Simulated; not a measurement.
**BiSe₂: geometry relaxation (part 3 of 3)**

BiSe₂ (I4₁/amd, 6 atoms in the cell); DFT PBE, scalar-relativistic, plane waves, PAW, no spin polarisation; cutoff 420 eV, 10×10×10 k-mesh, Gaussian smearing of 0.1 eV. The structure was made by swapping elements on the sites of another compound; it need not be a known phase. It belongs to a series of runs on one base structure; here: anatase type (I4_1/amd, No. 141).

Geometry of the input (Å; fractional positions):
```
-2.8354  2.8354  6.8553
2.8354  -2.8354  6.8553
2.8354  2.8354  -6.8553
Bi 0.0000  0.0000  0.0000
Bi 0.7500  0.2500  0.5000
Se 0.2098  0.2098  0.0000
Se 0.9598  0.4598  0.5000
Se 0.5402  0.0402  0.5000
Se 0.7902  0.7902  0.0000
```

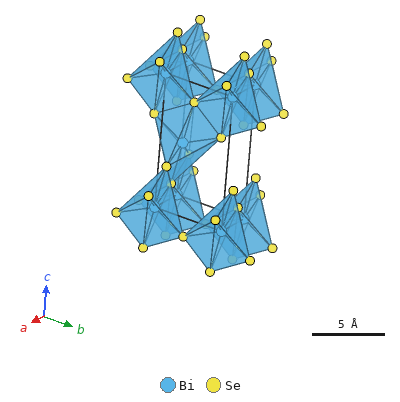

**Figure 1.** The geometry at step 19 of the log (polyhedral view of the reduced cell, seen slightly off an axis; polyhedra are completed across the faces of the cell).

## Trajectory as extended XYZ, continued
```
6
Lattice="-2.5550 2.5550 8.6547 2.5550 -2.5550 8.6547 2.5550 2.5550 -8.6547" Properties=species:S:1:pos:R:3:forces:R:3 step=16 energy=-46669.16278 pressure_GPa=-0.00
Bi    0.0000    0.0000    0.0000    0.0000   0.0000   0.0000
Bi    0.0000    2.5550    4.3273    0.0000   0.0000   0.0000
Se    0.0000    0.0000    3.0322    0.0000   0.0000   0.0052
Se    0.0000    2.5550    7.3595    0.0000   0.0000   0.0052
Se    0.0000    2.5550    1.2952    0.0000   0.0000  -0.0052
Se    0.0000    0.0000   14.2771    0.0000   0.0000  -0.0052
6
Lattice="-2.5499 2.5499 8.6808 2.5499 -2.5499 8.6808 2.5499 2.5499 -8.6808" Properties=species:S:1:pos:R:3:forces:R:3 step=17 energy=-46669.16303 pressure_GPa=0.01
Bi    0.0000    0.0000    0.0000    0.0000   0.0000   0.0000
Bi    0.0000    2.5499    4.3404    0.0000   0.0000   0.0000
Se    0.0000    0.0000    3.0385    0.0000   0.0000   0.0067
Se    0.0000    2.5499    7.3789    0.0000   0.0000   0.0067
Se    0.0000    2.5499    1.3019    0.0000   0.0000  -0.0067
Se    0.0000    0.0000   14.3231    0.0000   0.0000  -0.0067
6
Lattice="-2.5480 2.5480 8.6967 2.5480 -2.5480 8.6967 2.5480 2.5480 -8.6967" Properties=species:S:1:pos:R:3:forces:R:3 step=19 energy=-46669.16380 pressure_GPa=-0.01
Bi    0.0000    0.0000    0.0000    0.0000   0.0000   0.0000
Bi    0.0000    2.5480    4.3484    0.0000   0.0000   0.0000
Se    0.0000    0.0000    3.0438    0.0000   0.0000   0.0015
Se    0.0000    2.5480    7.3922    0.0000   0.0000   0.0015
Se    0.0000    2.5480    1.3045    0.0000   0.0000  -0.0015
Se    0.0000    0.0000   14.3496    0.0000   0.0000  -0.0015
6
Lattice="-2.5480 2.5480 8.6967 2.5480 -2.5480 8.6967 2.5480 2.5480 -8.6967" Properties=species:S:1:pos:R:3:forces:R:3 step=20 energy=-46669.16381 pressure_GPa=-0.01
Bi    0.0000    0.0000    0.0000    0.0000   0.0000   0.0000
Bi    0.0000    2.5480    4.3484    0.0000   0.0000   0.0000
Se    0.0000    0.0000    3.0438    0.0000   0.0000   0.0015
Se    0.0000    2.5480    7.3922    0.0000   0.0000   0.0015
Se    0.0000    2.5480    1.3045    0.0000   0.0000  -0.0015
Se    0.0000    0.0000   14.3496    0.0000   0.0000  -0.0015
```

The PBE cell relaxation behind this (6 atoms in its input) took 17 min of wall time on one thread of Intel Xeon 6975P-C (Granite Rapids), with a peak memory of 1.3 GiB. Launch command: `dft run input.yaml --threads 1 --pin off --max-ram 2560MiB --backend cpu --events-out ev --progress --plain --runs-dir out`. The host was shared with other jobs. The program was a development build.
